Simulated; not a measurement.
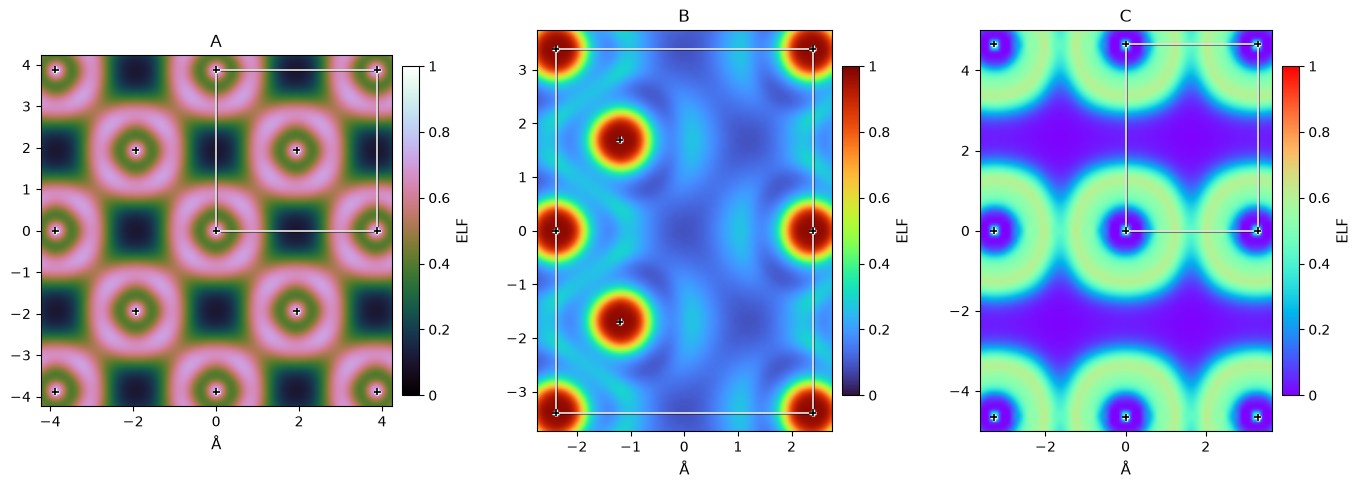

The ELF of 3 systems, each on a plane through atoms (crosses mark nuclei in the plane).

All numbers below come from DFT, BLYP, plane waves (420 eV) with PAW, scalar-relativistic.

System 1: Si, the (010) plane of the conventional cell. Space group Fm-3m; set up as Si, fcc; a generated structure, not necessarily the stable one; changed on purpose from its base cell (volume × 0.88); computed pressure about 8 GPa in this cell.

```yaml
crystal:
  lattice:
    - [3.88083, 0.00000, 0.00000]
    - [0.00000, 3.88083, 0.00000]
    - [0.00000, 0.00000, 3.88083]
  atoms:
    - { symbol: Si, position: [0.00000, 0.00000, 0.00000] }
    - { symbol: Si, position: [0.50000, 0.50000, 0.00000] }
    - { symbol: Si, position: [0.50000, 0.00000, 0.50000] }
    - { symbol: Si, position: [0.00000, 0.50000, 0.50000] }
```

System 2: Te, the (101) plane of the conventional cell. Space group Pm-3m; set up as Te, simple cubic; a generated structure, not necessarily the stable one.

```
Te
1.0
     3.29454    0.00000    0.00000
     0.00000    3.29454    0.00000
     0.00000    0.00000    3.29454
Te
1
Cartesian
  0.0000 0.0000 0.0000
```

System 3: Co, the (101) plane of the conventional cell. Space group Fd-3m; set up as Co, diamond; a generated structure, not necessarily the stable one; changed on purpose from its base cell (volume × 0.88); computed pressure about 20 GPa in this cell; computed without spin polarisation.

```xyz
8
Lattice="4.7942 0.0000 0.0000 0.0000 4.7942 0.0000 0.0000 0.0000 4.7942" Properties=species:S:1:pos:R:3 pbc="T T T"
Co    3.5956    1.1985    1.1985
Co    1.1985    3.5956    1.1985
Co    1.1985    1.1985    3.5956
Co    3.5956    3.5956    3.5956
Co    2.3971    0.0000    0.0000
Co    0.0000    2.3971    0.0000
Co    0.0000    0.0000    2.3971
Co    2.3971    2.3971    2.3971
```

Q: Match each panel to its system.

A: Panel A is system 1, Si: the plane holds Si. Si–Si (2.74 Å): the ELF peaks at about 0.70 in the valence shell of Si, 0.9 Å from its nucleus, and is about 0.50 at the midpoint. Panel B is system 3, Co: the plane holds Co. Co–Co (2.08 Å): the ELF is about 0.25 at the midpoint; no shared electron pair shows on this line. Panel C is system 2, Te: the plane holds Te. Te–Te (3.29 Å): the ELF peaks at about 0.60 in the valence shell of Te, 1.2 Å from its nucleus, and is about 0.45 at the midpoint.

Time and hardware: 3 timed runs behind this needed 0.88 to 3.5 s of wall time each, on 2 threads of various Intel Xeon processors. The hosts were shared with other jobs. The program was a development build.
